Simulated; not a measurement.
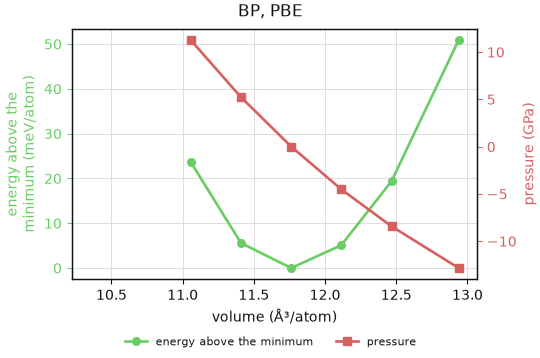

The plot gives the computed energy above the minimum and pressure against volume for BP, space group F-43m (No. 216) (cell built by us, not taken from a database).

Cell as given: a = 3.216 Å, b = 3.216 Å, c = 3.216 Å, α = 60.00°, β = 60.00°, γ = 60.00°; 2 atoms.

Calculation: third-order Birch-Murnaghan fit to density functional energies at scaled volumes of the given relaxed cell, shape and atoms relaxed at each volume (as far as symmetry leaves them free); energies count from the fitted minimum; plane waves with PAW datasets, Γ-centred k mesh. Level: PBE, no spin polarisation.

wave cutoff 420 eV; k mesh 10×10×10; occupations Gaussian; smearing width 0.02 eV.

The points at volume 10.350 Å³/atom and 10.703 Å³/atom are left out of the plot. What values does the calculation give there?

```csv
volume (Å³/atom),energy above the minimum (meV/atom),pressure (GPa)
10.350,104.9,26.35
10.703,56.0,18.27
```

Caveats: a crossing between the sampled k points may be missed.

Wall time of the runs with 2 atoms in the input, where recorded: PBE single point (7 runs), 1.9 to 2.9 s each; PBE cell relaxation, 5.7 s. They ran on one thread of Arm Neoverse N1. The times give a sense of scale, and aren't a controlled comparison. The hosts were shared, and the program was a development build.
